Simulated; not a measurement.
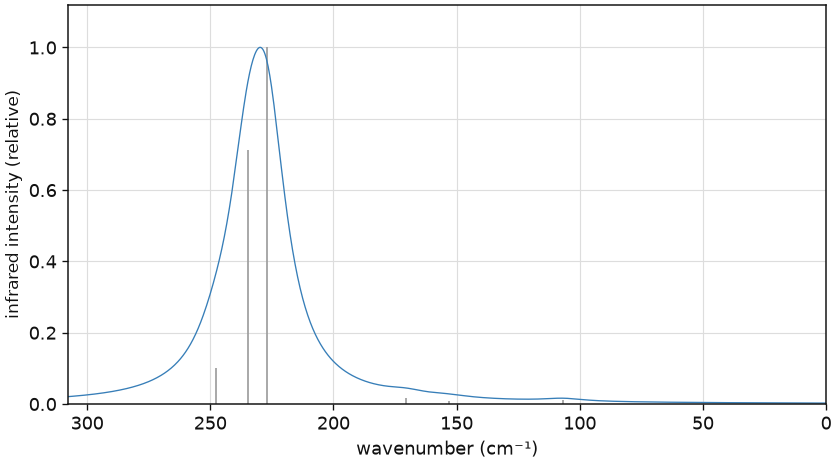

Caption: Infrared spectrum of the zone-centre phonons for Ca₃P₂, space group R32 (No. 155) (cell built by us, not taken from a database). Lines are broadened by Lorentzians of 20 cm⁻¹ full width; the spectrum is scaled to its strongest line. These are zero-field (TO) frequencies; inactive modes don't show.

The strongest infrared line is at 227.0 cm⁻¹, followed by 234.8 (71 % of it) and 247.9 (10 % of it).

Method: infrared-active and silent optical phonons at the zone centre of an insulator with atoms at rest in the given cell, intensity summed over the level, zero macroscopic field, imaginary frequencies are negative; PAW. Level: PBE, no spin polarisation.

wave cutoff 420 eV; k mesh 6×6×6; occupations fixed; pressure 0 GPa.

Starting cell:
```
Ca P
1.0
     3.52731    2.03650    3.47212
    -3.52731    2.03650    3.47212
     0.00000   -4.07299    3.47212
Ca P
3 2
Direct
  0.20750 0.79250 0.50000
  0.50000 0.20750 0.79250
  0.79250 0.50000 0.20750
  0.29973 0.29973 0.29973
  0.70027 0.70027 0.70027
```

Caveats: response not fully shown to be converged on the k mesh.

Run time: the PBE phonon run behind this took 5.6 min (wall time) on one thread of Arm Neoverse V2, with a peak memory of 1.9 GiB. Launch command: `dft run input.yaml --threads 1 --pin off --max-ram 2560MiB --backend cpu --events-out ev --progress --plain --runs-dir out`. The host was shared, so the time is rough. The program was a development build.
